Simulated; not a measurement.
## Electronic structure of CsPF₆ in real space

```
CELL_PARAMETERS angstrom
7.55378 0.00000 0.00000
-3.77689 6.54176 0.00000
0.00000 0.00000 7.67541
ATOMIC_POSITIONS crystal
Cs 0.00000 0.00000 0.00000
Cs 0.66667 0.33333 0.33333
Cs 0.33333 0.66667 0.66667
P 0.33333 0.66667 0.16667
P 0.00000 0.00000 0.50000
P 0.66667 0.33333 0.83333
F 0.13186 0.56593 0.28880
F 0.79853 0.89926 0.62213
F 0.46519 0.23260 0.95546
F 0.43407 0.86814 0.28880
F 0.10074 0.20147 0.62213
F 0.76740 0.53481 0.95546
F 0.53481 0.76740 0.04454
F 0.20147 0.10074 0.37787
F 0.86814 0.43407 0.71120
F 0.23260 0.76740 0.04454
F 0.89926 0.10074 0.37787
F 0.56593 0.43407 0.71120
F 0.23260 0.46519 0.04454
F 0.89926 0.79853 0.37787
F 0.56593 0.13186 0.71120
F 0.43407 0.56593 0.28880
F 0.10074 0.89926 0.62213
F 0.76740 0.23260 0.95546
```

Space group R-3m; a cell that goes back to a database of computed crystals (as listed there, or changed since), not necessarily the ambient phase; started from the BaTiF6-166 prototype, which need not be the ambient phase.

These are results of DFT, r2SCAN+rVV10, plane waves, PAW, not measurements.

In a PAW calculation such maps are meaningful between the atoms, not at the nuclei.

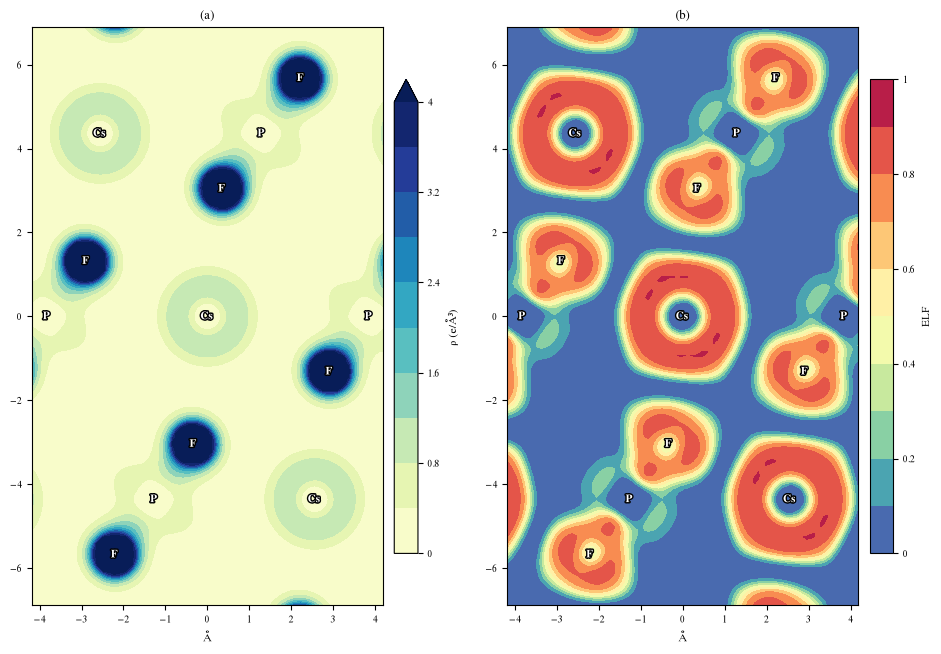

Figure 1. (a) valence charge density (pseudo); (b) ELF on the (110) plane of the conventional cell.

### What does the map show?

- Atoms in the plane: Cs, P and F.
- P–F (1.62 Å): ρ is about 1.4 e/Å³ halfway; the ELF peaks at about 0.80 between the atoms.
- Cs–F (3.06 Å): the density is about 0.11 e/Å³ at the midpoint, with its minimum of 0.08 e/Å³ about 1.7 Å from Cs; the ELF is about 0.15 at the midpoint and 0 at its lowest between the atoms: a largely ionic contact.
- Cs–F (3.19 Å): the density is about 0.09 e/Å³ at the midpoint, with its minimum of 0.06 e/Å³ about 1.8 Å from Cs; the ELF is about 0.10 at the midpoint; a largely ionic contact.
- Between the atoms the lowest density in this plane is 0.009 e/Å³.
- The features right at Cs lie inside the PAW spheres, where the map follows smoothed inner orbitals and isn't to be read closely.

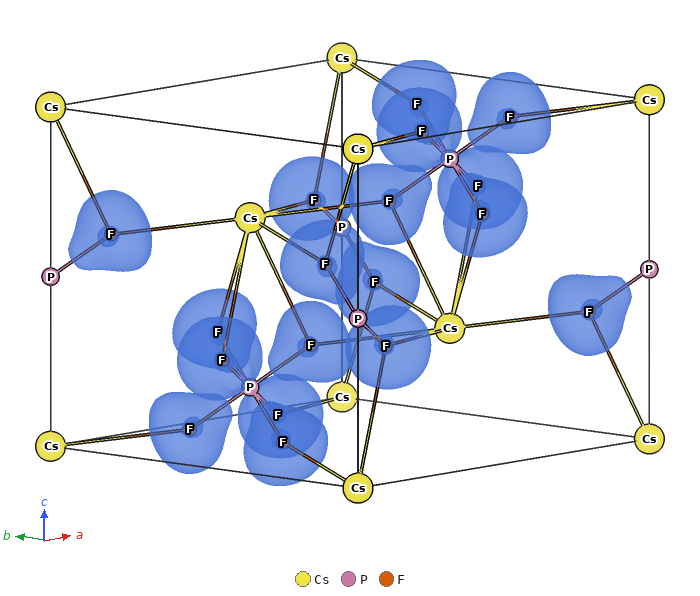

Figure 2. Isosurface of the ELF at 0.6 (blue), seen at an oblique angle. Core shells and regions of very low density are left out. Sticks mark near contacts.

### Describe the localisation domains.

The ELF exceeds this value in 18 regions on F in which the atom's valence shell and bonds are merged, counted in one cell of 24 atoms. Regions shared between cells count once.

### Does the calculation make it a metal, or give it a gap?

It is gapped, with a Kohn–Sham gap of 8.5 eV at the computed k-points, an upper bound to the gap of this method.

The r2SCAN+rVV10 single point behind this (8 atoms in its input) took 28 s of wall time on 4 threads of Intel Xeon at 2.5 GHz (Skylake/Cascade Lake), with a peak memory of 0.94 GiB. Launch command: `dft run input.yaml --threads 4 --pin off --max-ram 4608MiB --backend cpu --events-out ev --progress --plain --runs-dir out`. The host was shared, so the time is rough. The program was a development build.
